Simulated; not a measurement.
```
CELL_PARAMETERS angstrom
5.59619 0.00000 0.00000
0.00000 5.59619 0.00000
0.00000 0.00000 5.59619
ATOMIC_POSITIONS crystal
Tl 0.00000 0.50000 0.50000
Tl 0.50000 0.00000 0.50000
Tl 0.50000 0.50000 0.00000
P 0.00000 0.00000 0.00000
S 0.50000 0.50000 0.50000
S 0.50000 0.00000 0.00000
S 0.00000 0.00000 0.50000
S 0.00000 0.50000 0.00000
```

Space group Pm-3m; a cell that goes back to a database of computed crystals (as listed there, or changed since), not necessarily the ambient phase; started from the Mg3NiO4-221 prototype, which need not be the ambient phase.

All numbers below come from DFT, r2SCAN+rVV10, plane waves, PAW.

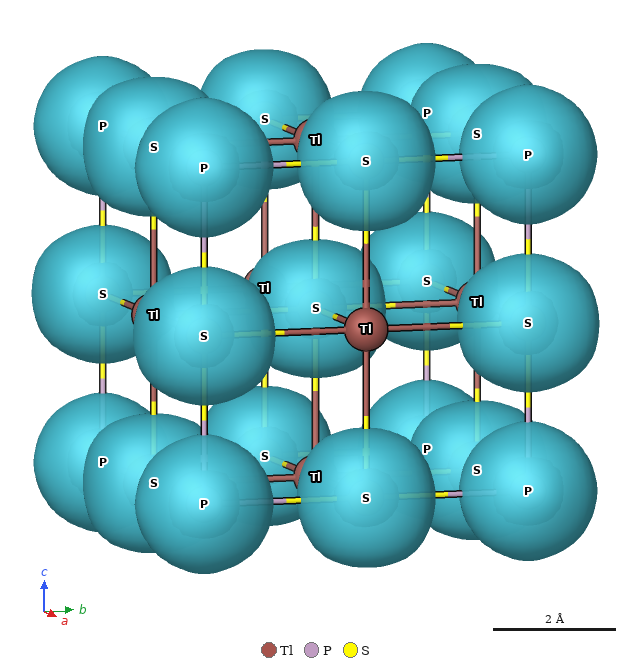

Tl$_{3}$PS$_{4}$. Isosurface of the electron localisation function at 0.65 (cyan), seen slightly off an axis. Core shells and regions of very low density are left out. Sticks mark near contacts.

Core electrons are frozen (PAW), and the valence fields are smoothed inside the atomic spheres.

**Identify the bonds, lone pairs and shells in this picture.**

The surface consists of one region wrapped around P (its valence shell) and four regions wrapped around S (the valence shell of each), counted in one cell of 8 atoms. Any copies at cell faces, edges or corners count once. Along the contacts the grid gives the following. Tl–S (2.80 Å): the ELF peaks at about 0.85 in the valence shell of S, 0.8 Å from its nucleus, and drops to about 0.20 between the two atoms. P–S (2.80 Å): the ELF peaks at about 0.85 in the valence shell of P, 0.7 Å from its nucleus, and drops to about 0.50 between the two atoms.

Time and hardware: the r2SCAN+rVV10 single point behind this (8 atoms in its input) took 12 s of wall time on 4 threads of Arm Neoverse V1, with a peak memory of 1.1 GiB. The command was `dft run input.yaml --threads 4 --pin off --max-ram 4608MiB --backend cpu --events-out ev --progress --plain --runs-dir out`. The host was shared, so the time is rough. The program was a development build.
